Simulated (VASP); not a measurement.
System: LaBi.

```
CELL_PARAMETERS angstrom
0.00000 3.69402 -3.69402
0.00000 -3.69402 -3.69402
-7.72124 0.00000 0.00000
ATOMIC_POSITIONS crystal
La 0.50000 0.50000 0.50000
La 0.00000 0.00000 0.00000
Bi 0.00000 0.50000 0.75000
Bi 0.50000 0.00000 0.25000
```

Space group I-4m2; started from the zincblende prototype, which need not be the ambient phase; changed on purpose from its base cell (uniaxial x strain +4.5%).

The calculation used DFT, PBE, plane waves, PAW (VASP 6.6.1).

Predict the valence pseudo-density and electron localisation function between the atoms.

La–Bi (3.25 Å): the density is about 0.23 e/Å³ at the midpoint; the ELF is about 0.40 at the midpoint and 0.25 at its lowest between the atoms (no localised pair shows between them).

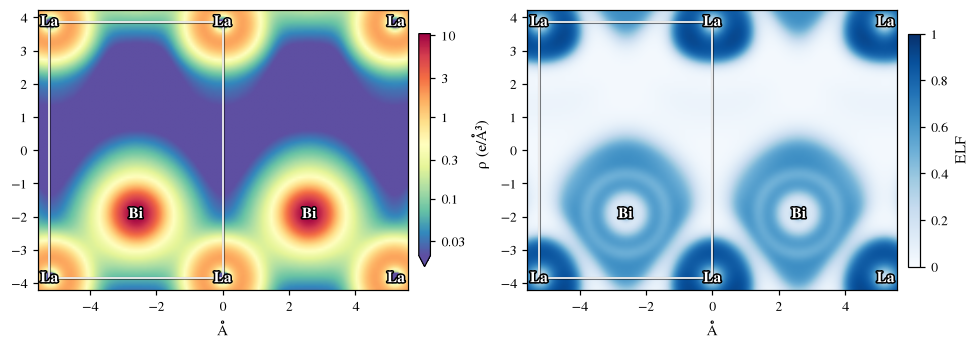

Computed valence pseudo-density and electron localisation function on the (010) plane of the conventional cell, in this order. 

In a PAW calculation such maps are meaningful between the atoms, not at the nuclei.

Run time: the PBE single point behind this (2 atoms in its input) took 1.8 min of wall time on one MPI rank of Intel Xeon Platinum 8488C. The command was `mpirun -np 1 vasp_std`. The host was shared with other jobs.
